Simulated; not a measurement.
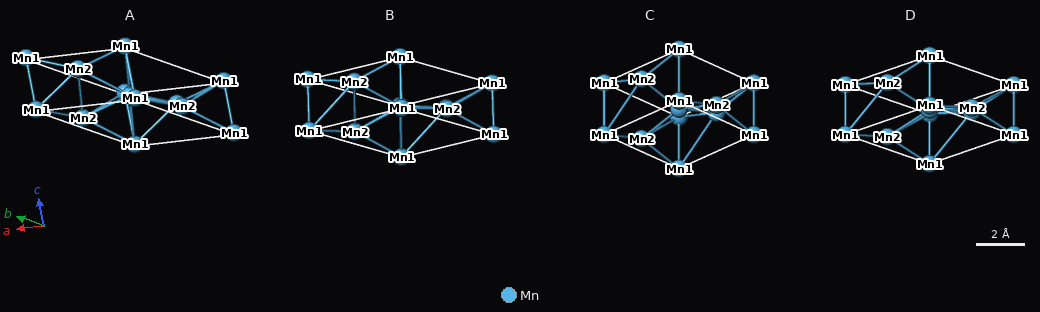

4 geometries from one relaxation of crystalline Mn (a generated structure, set up in I4_1/amd), in shuffled order. Style: ball-and-stick. Shown: the conventional cell (2 times the calculation's cell), from a free direction. Lengths and directions refer to the drawn axes.

Phase: beta-Sn type.

Computed with DFT, RPBE, plane waves (420 eV) with PAW, scalar-relativistic. Set-up: plane-wave cutoff 420 eV; k-point mesh 14 × 14 × 10; occupations fermi dirac; smearing width 0.1 eV; no spin polarisation; cell and atoms relaxed; force threshold 0.01 eV/Å; at most 60 steps.

> Order the frames from highest to lowest energy.

C, D, B, A. They are steps 0, 7, 14, 29, at +1.250 eV per cell of the calculation, +0.804 eV per cell of the calculation, +0.280 eV per cell of the calculation relative to the last. The largest moves relative to the cell, 0.18 Å, are those of Mn1 and Mn2. Mn2 goes along [1 −1 0]. The volume changes by −11.3 %, with a = b 4.488 → 4.752 Å (+5.9 %), c 2.450 → 2.500 Å (+2.0 %), α 90.0° → 74.8°, β 90.0° → 74.8°, γ 90.0° → 54.2°. Among the contacts that change: Mn1–Mn1 3.402 → 2.500 Å, Mn1–Mn2 2.900 → 2.483 Å, Mn1–Mn2 (another image) 2.326 → 2.483 Å, Mn1–Mn1 (another image) 2.450 → 2.500 Å. New near contacts form: Mn1–Mn1 (3.40 → 2.50 Å), Mn2–Mn2 (3.40 → 2.50 Å). The space group (tolerance 0.01 Å) goes from I4_1/amd (No. 141) to P6_3/mmc (No. 194). The energy falls by 1.250 eV per cell of the calculation in 25 accepted moves (29 points after the start). The largest force component goes from 0.0014 to 0.00019 eV/Å. Pressure: −8.42 GPa at the start and 0.01 GPa at the end. The line search rejected the trial step at point 16 of the run, counted from 0. At 3 points the geometry stayed and the basis and grid were re-selected for the new cell (energy shift of 0.112 eV per cell of the calculation at most each time).

Run time: the RPBE relaxation behind this (2 atoms in its input) took 3.9 min on 2 threads of Arm Neoverse V2. The host was shared, so the time is rough. The program was a development build.
